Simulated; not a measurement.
Field-gradient calculation, with input and output: SiO₂ (part 2 of 2)

SiO₂ (P1, 18 atoms in the cell); DFT, PBE, plane-wave PAW, default files, scalar-relativistic, frozen cores, no spin polarisation; cutoff 420 eV, 4×4×4 k-mesh, Fermi–Dirac smearing of 0.02 eV. It belongs to a series of runs on one base structure; here: atom 16 (O) moved by 0.10 A.

Geometry of the input (Å; fractional positions):
```
-4.4585  4.4585  4.4585
4.4585  -4.4585  4.4585
4.4585  4.4585  -4.4585
Si 0.5000  0.7500  0.2500
Si 0.7500  0.5000  0.2500
Si 0.2500  0.7500  0.5000
Si 0.2500  0.5000  0.7500
Si 0.5000  0.2500  0.7500
Si 0.7500  0.2500  0.5000
O  0.6788  0.3863  0.0000
O  0.2924  0.6137  0.6137
O  0.6788  0.0000  0.3863
O  0.3863  0.6788  0.0000
O  0.0000  0.6788  0.3863
O  0.6137  0.2924  0.6137
O  0.6137  0.6137  0.2924
O  0.0000  0.3863  0.6788
O  0.3863  0.0000  0.6788
O  0.3117  0.3055  0.7004
O  0.7076  0.3212  0.3212
O  0.3212  0.7076  0.3212
```

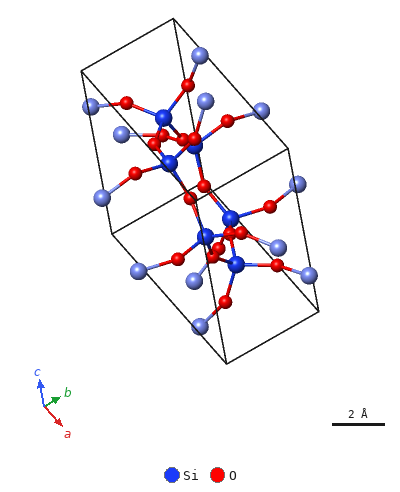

*The structure as given in the input (ball-and-stick view of the cell of the calculation, seen slightly off an axis; neighbours outside the cell are drawn fainter).*

Log, continued
```
--- Forces (eV/Å), atoms counted from 1 ---
  atom   1  Si     0.08483409     0.12460809    -0.02851743
  atom   2  Si    -0.00814018     0.01552350     0.00770724
  atom   3  Si     0.14746464    -0.05237694     0.14724813
  atom   4  Si    -0.99447329     0.50384130    -0.42843654
  atom   5  Si    -0.30002868     0.19622998    -0.15995900
  atom   6  Si     0.02531514    -0.01457045    -0.01477242
  atom   7  O      0.03714710    -0.02971816     0.04083458
  atom   8  O     -0.07567389     0.21719473    -0.13265191
  atom   9  O     -0.03007006    -0.02454419    -0.00960761
  atom  10  O     -0.23547527    -0.04316370     0.00380359
  atom  11  O     -0.02348069     0.00737862    -0.01635053
  atom  12  O      0.00794098     0.01542034     0.07527521
  atom  13  O      0.01395321    -0.02293968     0.00743424
  atom  14  O      0.02400994     0.02503604     0.04584528
  atom  15  O     -0.25831449     0.17600270    -0.12723384
  atom  16  O      1.64239382    -1.08485598     0.58676493
  atom  17  O      0.00163370    -0.00531324    -0.00413453
  atom  18  O     -0.05903852    -0.00375253     0.00675638
  max |Σ_I F_I| component: 5.76e-6 eV/Å
--- Stress (GPa, compression-positive) ---
       -1.162895       0.212737      -0.254473
        0.212738      -0.598708       0.125433
       -0.254473       0.125433      -0.631579
  P = ⅓ Tr σ = -0.7977 GPa (-7.977 kbar)
--- PAW observables at the nuclei: V_zz in 10²¹ V/m², potentials from the cell's mean, atoms counted from 1 ---
  atom   1  Si V_zz =    -0.729782   η = 0.0942   by run symmetry: allowed
            electrostatic potential = -1350.728847 V   contact ρ = none
  atom   2  Si V_zz =    -0.727684   η = 0.0214   by run symmetry: allowed
            electrostatic potential = -1350.763594 V   contact ρ = none
  atom   3  Si V_zz =    -0.727026   η = 0.1312   by run symmetry: allowed
            electrostatic potential = -1350.766279 V   contact ρ = none
  atom   4  Si V_zz =    +1.019181   η = 0.7916   by run symmetry: allowed
            electrostatic potential = -1350.508983 V   contact ρ = none
  atom   5  Si V_zz =    -0.688435   η = 0.9365   by run symmetry: allowed
            electrostatic potential = -1350.930797 V   contact ρ = none
  atom   6  Si V_zz =    -0.718812   η = 0.0384   by run symmetry: allowed
            electrostatic potential = -1350.761495 V   contact ρ = none
  atom   7  O  V_zz =   +10.376092   η = 0.1045   by run symmetry: allowed   C_q = -6.4178 MHz
            electrostatic potential = -615.349553 V   contact ρ = none
  atom   8  O  V_zz =   +10.566750   η = 0.1279   by run symmetry: allowed   C_q = -6.5358 MHz
            electrostatic potential = -615.270519 V   contact ρ = none
  atom   9  O  V_zz =   +10.428730   η = 0.1180   by run symmetry: allowed   C_q = -6.4504 MHz
            electrostatic potential = -615.341820 V   contact ρ = none
  atom  10  O  V_zz =   +10.422401   η = 0.1256   by run symmetry: allowed   C_q = -6.4465 MHz
            electrostatic potential = -615.234322 V   contact ρ = none
  atom  11  O  V_zz =   +10.410677   η = 0.1202   by run symmetry: allowed   C_q = -6.4392 MHz
            electrostatic potential = -615.358241 V   contact ρ = none
  atom  12  O  V_zz =   +10.400347   η = 0.1321   by run symmetry: allowed   C_q = -6.4328 MHz
            electrostatic potential = -615.369930 V   contact ρ = none
  atom  13  O  V_zz =   +10.413371   η = 0.1235   by run symmetry: allowed   C_q = -6.4409 MHz
            electrostatic potential = -615.337847 V   contact ρ = none
  atom  14  O  V_zz =   +10.471570   η = 0.1257   by run symmetry: allowed   C_q = -6.4769 MHz
            electrostatic potential = -615.337209 V   contact ρ = none
  atom  15  O  V_zz =   +10.419164   η = 0.1407   by run symmetry: allowed   C_q = -6.4445 MHz
            electrostatic potential = -615.468762 V   contact ρ = none
  atom  16  O  V_zz =   +10.160373   η = 0.2321   by run symmetry: allowed   C_q = -6.2844 MHz
            electrostatic potential = -615.395094 V   contact ρ = none
  atom  17  O  V_zz =   +10.414598   η = 0.1198   by run symmetry: allowed   C_q = -6.4417 MHz
            electrostatic potential = -615.350315 V   contact ρ = none
  atom  18  O  V_zz =   +10.437324   η = 0.1163   by run symmetry: allowed   C_q = -6.4557 MHz
            electrostatic potential = -615.342697 V   contact ρ = none
--- Band table (eV; the first three rows and the last of 36) ---
  k-point 0: bands = ["-20.2646", "-19.4190", "-19.3836", "-19.3473", "-18.9659", "-18.9229", "-18.3419", "-18.3236", "-18.2951", "-18.2904", "-18.2597", "-18.1719", "-9.4118", "-9.3618", "-8.5451", "-8.5071", "-8.4240", "-6.5110", "-6.4916", "-6.4684", "-6.4549", "-6.4215", "-6.3345", "-5.4078", "-4.3131", "-4.2929", "-3.8063", "-3.6606", "-3.6411", "-3.6068", "-2.9405", "-2.9281", "-2.9152", "-2.8383", "-2.8348", "-2.5747", "-2.5379", "-2.5239", "-2.4760", "-2.4418", "-2.4006", "-1.8384", "-1.7892", "-1.7622", "-1.4090", "-1.3937", "-1.3545", "-1.1886", "4.4752", "7.3524", "7.4868", "7.5050", "7.5862", "7.7744", "7.8304", "7.8487", "8.3303", "8.4328", "8.6421", "8.7139", "8.7337", "8.9532", "9.2321", "9.2552", "9.2903", "10.0746"]
  k-point 1: bands = ["-20.1879", "-19.5921", "-19.4342", "-19.3873", "-18.9234", "-18.7352", "-18.3565", "-18.3226", "-18.2962", "-18.2939", "-18.2593", "-18.1837", "-9.7439", "-9.4191", "-8.5444", "-8.3779", "-8.0161", "-6.6441", "-6.5676", "-6.4967", "-6.3938", "-6.3290", "-6.2085", "-5.5337", "-4.3299", "-4.2591", "-3.8773", "-3.6255", "-3.6043", "-3.5630", "-3.1067", "-2.9335", "-2.8855", "-2.8399", "-2.8212", "-2.5831", "-2.5541", "-2.5061", "-2.4924", "-2.4414", "-2.3842", "-1.9104", "-1.8422", "-1.7285", "-1.4290", "-1.3929", "-1.3735", "-1.1582", "4.8430", "6.8992", "7.3210", "7.4999", "7.5725", "7.7578", "7.8569", "8.1213", "8.3680", "8.5033", "8.5392", "8.7217", "8.8846", "9.0116", "9.1239", "9.2157", "9.6284", "10.1602"]
  k-point 2: bands = ["-20.0352", "-19.8460", "-19.4494", "-19.3904", "-18.8900", "-18.5934", "-18.3797", "-18.3217", "-18.2984", "-18.2948", "-18.2612", "-18.1981", "-9.9537", "-9.4691", "-8.5800", "-8.3306", "-7.4703", "-6.9371", "-6.6087", "-6.5009", "-6.3442", "-6.2762", "-5.9674", "-5.7721", "-4.3553", "-4.1968", "-3.9518", "-3.6316", "-3.5790", "-3.4526", "-3.2856", "-2.9310", "-2.8465", "-2.8376", "-2.7660", "-2.6646", "-2.6019", "-2.5558", "-2.4976", "-2.3773", "-2.3199", "-1.9893", "-1.9303", "-1.6932", "-1.4420", "-1.3936", "-1.3708", "-1.1484", "5.6622", "5.9045", "7.2513", "7.4942", "7.6138", "7.7462", "8.0993", "8.1645", "8.3347", "8.3754", "8.4861", "8.9578", "9.0947", "9.1307", "9.4754", "9.4881", "9.6331", "9.8189"]
  k-point 35: bands = ["-19.8856", "-19.8688", "-19.4239", "-19.3981", "-19.3486", "-18.3884", "-18.3201", "-18.3150", "-18.2892", "-18.2813", "-18.2454", "-18.1539", "-10.5811", "-8.7012", "-8.6492", "-8.5891", "-6.9467", "-6.9061", "-6.5185", "-6.4917", "-6.4592", "-6.1307", "-6.1219", "-5.9841", "-4.5739", "-3.9127", "-3.8864", "-3.4882", "-3.4644", "-3.4434", "-3.4219", "-2.9683", "-2.9240", "-2.9153", "-2.7782", "-2.7591", "-2.7299", "-2.5811", "-2.5470", "-2.5425", "-2.1656", "-2.1470", "-2.1153", "-1.7151", "-1.6650", "-1.1507", "-1.1331", "-1.1082", "6.4030", "6.5148", "6.6453", "7.0189", "7.0577", "7.1116", "8.4569", "8.5423", "8.5820", "9.0209", "9.2263", "9.2551", "9.3435", "9.3991", "9.4804", "9.6131", "9.6344", "9.7672"]
--- Löwdin populations: 18 sites ---
  site symbol       q [e]
     0     Si      2.1881
     1     Si      2.1892
     2     Si      2.1889
     3     Si      2.1992
     4     Si      2.1937
     5     Si      2.1888
     6      O      6.7956
     7      O      6.7939
     8      O      6.7950
     9      O      6.7920
    10      O      6.7949
    11      O      6.7964
    12      O      6.7955
    13      O      6.7949
    14      O      6.7982
    15      O      6.7884
    16      O      6.7957
    17      O      6.7958
  spilling = 0.013707 (of n_electrons = 96.000000)
```

File populations.tsv
```
# site	symbol	l	j	q
# orbitals = lowdin
# n_electrons = 96.000000
# spilling = 0.013707
0	Si	0_3S	-	0.688803
0	Si	1_3P	-	1.499287
1	Si	0_3S	-	0.688978
1	Si	1_3P	-	1.500223
2	Si	0_3S	-	0.688822
2	Si	1_3P	-	1.500103
3	Si	0_3S	-	0.699098
3	Si	1_3P	-	1.500065
4	Si	0_3S	-	0.688727
4	Si	1_3P	-	1.504995
5	Si	0_3S	-	0.688874
5	Si	1_3P	-	1.499889
6	O	0_2S	-	1.600637
6	O	1_2P	-	5.194953
7	O	0_2S	-	1.599633
7	O	1_2P	-	5.194284
8	O	0_2S	-	1.600357
8	O	1_2P	-	5.194690
9	O	0_2S	-	1.600882
9	O	1_2P	-	5.191081
10	O	0_2S	-	1.600516
10	O	1_2P	-	5.194411
11	O	0_2S	-	1.600589
11	O	1_2P	-	5.195819
12	O	0_2S	-	1.600442
12	O	1_2P	-	5.195039
13	O	0_2S	-	1.600223
13	O	1_2P	-	5.194658
14	O	0_2S	-	1.600287
14	O	1_2P	-	5.197901
15	O	0_2S	-	1.618853
15	O	1_2P	-	5.169516
16	O	0_2S	-	1.600410
16	O	1_2P	-	5.195301
17	O	0_2S	-	1.600253
17	O	1_2P	-	5.195557
```

File rho_z.tsv
```
# z_ang	rho[e/angstrom^3]
# format = dft-planar-average/11
# lattice	-4.458491330	4.458491330	4.458491330
# lattice	4.458491330	-4.458491330	4.458491330
# lattice	4.458491330	4.458491330	-4.458491330
# sites	18
# site	14	2.229245665	0.000000000	4.458491330
# site	14	0.000000000	2.229245665	4.458491330
# site	14	4.458491330	0.000000000	2.229245665
# site	14	4.458491330	2.229245665	0.000000000
# site	14	2.229245665	4.458491330	0.000000000
# site	14	0.000000000	4.458491330	2.229245665
# site	8	-1.303869790	1.303869790	4.748933669
# site	8	4.168048991	1.303869789	1.303869789
# site	8	-1.303869790	4.748933669	1.303869790
# site	8	1.303869790	-1.303869790	4.748933669
# site	8	4.748933669	-1.303869790	1.303869790
# site	8	1.303869789	4.168048991	1.303869789
# site	8	1.303869789	1.303869789	4.168048991
# site	8	4.748933669	1.303869790	-1.303869790
# site	8	1.303869790	4.748933669	-1.303869790
# site	8	3.095421541	3.149921541	-0.370842339
# site	8	-0.290442339	3.154621541	3.154621541
# site	8	3.154621541	-0.290442339	3.154621541
0.000000	2.543919e-1
0.143006	2.426652e-1
0.286012	2.118064e-1
0.429019	1.719229e-1
0.572025	1.336794e-1
0.715031	1.045370e-1
0.858037	8.640753e-2
1.001043	7.732248e-2
1.144049	7.590444e-2
1.287056	8.260790e-2
1.430062	9.951631e-2
1.573068	1.305480e-1
1.716074	1.796874e-1
1.859080	2.481152e-1
2.002086	3.303797e-1
2.145093	4.138741e-1
2.288099	4.856816e-1
2.431105	5.374121e-1
2.574111	5.629160e-1
2.717117	5.577334e-1
2.860124	5.234445e-1
3.003130	4.686382e-1
3.146136	4.028988e-1
3.289142	3.325899e-1
3.432148	2.641540e-1
3.575154	2.075231e-1
3.718161	1.719608e-1
3.861167	1.603977e-1
4.004173	1.723805e-1
4.147179	2.084277e-1
4.290185	2.657428e-1
4.433191	3.351620e-1
4.576198	4.069000e-1
4.719204	4.747585e-1
4.862210	5.319110e-1
5.005216	5.671897e-1
5.148222	5.708182e-1
5.291229	5.417164e-1
5.434235	4.856056e-1
5.577241	4.094775e-1
5.720247	3.225089e-1
5.863253	2.387642e-1
6.006259	1.713107e-1
6.149266	1.245008e-1
6.292272	9.563137e-2
6.435278	8.020713e-2
6.578284	7.450632e-2
6.721290	7.656674e-2
6.864296	8.602292e-2
7.007303	1.043742e-1
7.150309	1.336220e-1
7.293315	1.718973e-1
7.436321	2.117906e-1
7.579327	2.426506e-1
```

Results in brief

| quantity | value |
| --- | --- |
| outcome | converged |
| space group (tolerance 0.01 Å) | P1 (1) |
| electrons treated | 96 |
| free energy | −10644.4333 eV |
| Fermi energy | 1.707 eV |
| gap on the k-point mesh | 5.58 eV |
| pressure | −0.80 GPa |
| field gradient V_zz (10²¹ V/m²) | Si −0.73, Si −0.73, Si −0.73, Si 1.02, Si −0.69, Si −0.72, O 10.38, O 10.57 (the first 8 of 18 sites) |
| largest force (length of the vector), held atoms and coordinates included | 2.054 eV/Å |
| hardware | 1 thread of AMD EPYC (Zen 4), 64 GiB of memory available, shared host |
| wall time | 51 s |
| peak memory | 0.89 GiB |

Warnings of the run: the exchange-correlation potential is rough where the density is thin.
